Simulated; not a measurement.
Given this structure, the input geometry of an electronic-structure calculation (not necessarily at equilibrium); the starting structure was generated, so it need not be a known form of this composition, written in its standard cell:

Space group Im-3m (No. 229). a = 3.686 Å, b = 3.686 Å, c = 3.686 Å, α = 90.00°, β = 90.00°, γ = 90.00°
| atom | site | symmetry | x | y | z |
| --- | --- | --- | --- | --- | --- |
| Sc | 2a | m-3m | 0.0000 | 0.0000 | 0.0000 |

Q: What does the kinematic electron diffraction pattern along [111] look like at 200 kV (B = 0.8 Å²)?

A: The spots form a hexagonal net with both shortest vectors at d = 2.61 Å, 60.0° apart. They are -1 1 0 and -1 0 1. The pattern has symmetry 6mm. No reflection of this zone is absent.

Strongest reflections with d > 0.80 Å, one of each family (|F|² from tabulated Gaussian fits of the electron scattering factors, times a small damping for the curvature of the Ewald sphere):

```
    hkl  d (Å)  I (strongest = 100)
 1 0 -1  2.606                  100
2 -1 -1  1.505                   27
 2 0 -2  1.303                   18
3 -1 -2  0.985                    7
 3 0 -3  0.869                    4
```

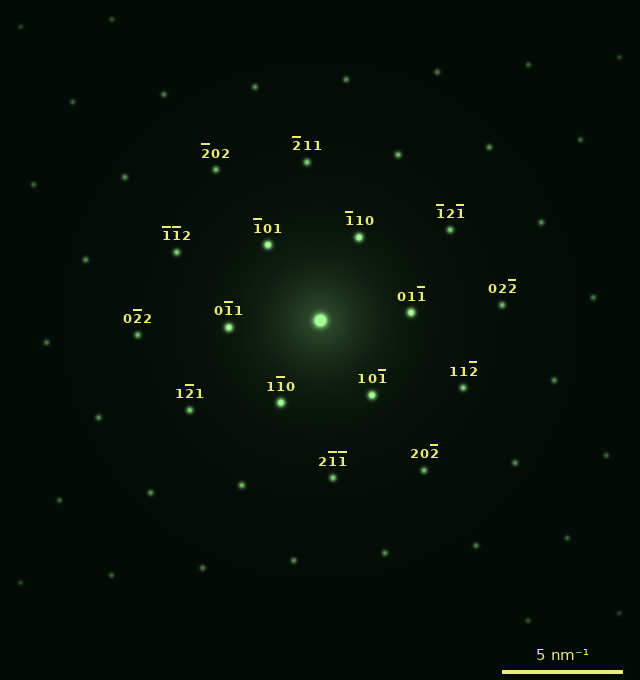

Calculated pattern, seen from the source side with [111] pointing towards the source.

The PBE single point behind this needed 0.33 s of wall time on 4 threads (processor not recorded). The program was a development build.
